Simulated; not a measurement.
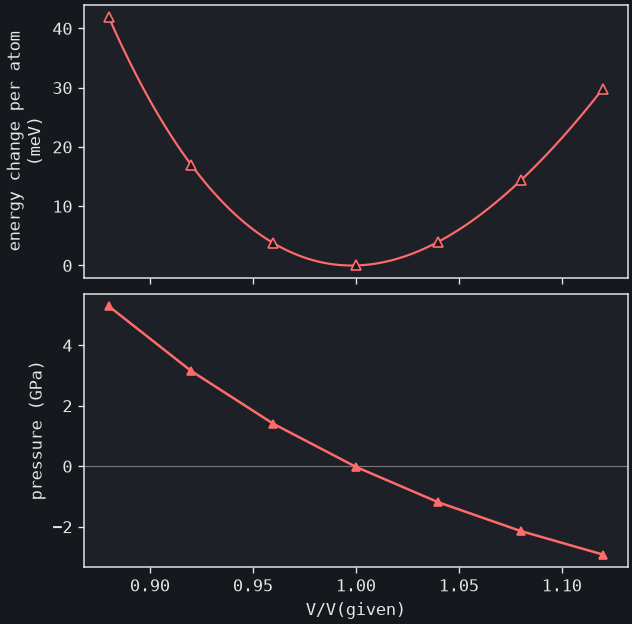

Plotted: energy change per atom and pressure against V/V(given) for Mg, space group P6/mmm (No. 191).

Starting cell:
```cif
data_structure
_symmetry_space_group_name_H-M 'P 1'
_symmetry_Int_Tables_number 1
_cell_length_a 5.1604
_cell_length_b 5.1604
_cell_length_c 3.1303
_cell_angle_alpha 90.000
_cell_angle_beta 90.000
_cell_angle_gamma 120.000
_cell_volume 72.19
loop_
_atom_site_label
_atom_site_type_symbol
_atom_site_fract_x
_atom_site_fract_y
_atom_site_fract_z
_atom_site_occupancy
Mg1 Mg 0.00000 0.00000 0.00000 1
Mg2 Mg 0.33333 0.66667 0.50000 1
Mg3 Mg 0.66667 0.33333 0.50000 1
```

How it was computed, with an electronic-structure code: plane-wave DFT, scalar-relativistic PAW made under PBE with cores redone for the functional, no dispersion; the given relaxed cell is scaled uniformly, energy at zero smearing counts from the unscaled cell, pressure at the given Fermi-Dirac smearing is positive in compression. Level: RPBE, no spin polarisation.

wave cutoff 420 eV; smearing width 0.1 eV; k mesh 8×8×11.

V(given) is 24.06 Å³/atom.

Q: What equilibrium volume and bulk modulus follow from the curve?

A: A third-order Birch–Murnaghan fit gives V0 = 24.02 Å³/atom, B0 = 32.4 GPa and B′ = 4.0.

Q: Read off the course of the pressure.

A: It falls from 5.29 GPa at V/V(given) 0.88 to −2.92 GPa at 1.12, and changes sign near 1.00.

The computed values:

```csv
V/V(given),energy change per atom (meV),pressure (GPa)
0.88,41.90,5.29
0.92,17.02,3.15
0.96,3.76,1.40
1.00,0.00,-0.02
1.04,4.00,-1.19
1.08,14.34,-2.14
1.12,29.84,-2.92
```

Cost: 7 timed runs behind this (RPBE equation of state; inputs of 3 atoms) took 1.5 to 2.3 s of wall time each (median 1.5 s), on 2 threads of Arm Neoverse V2. Launch command: `dft run input.yaml --threads 2 --pin off --max-ram 5120MiB --backend cpu --events-out ev --progress --plain --runs-dir out`. The hosts were shared, and the program was a development build.
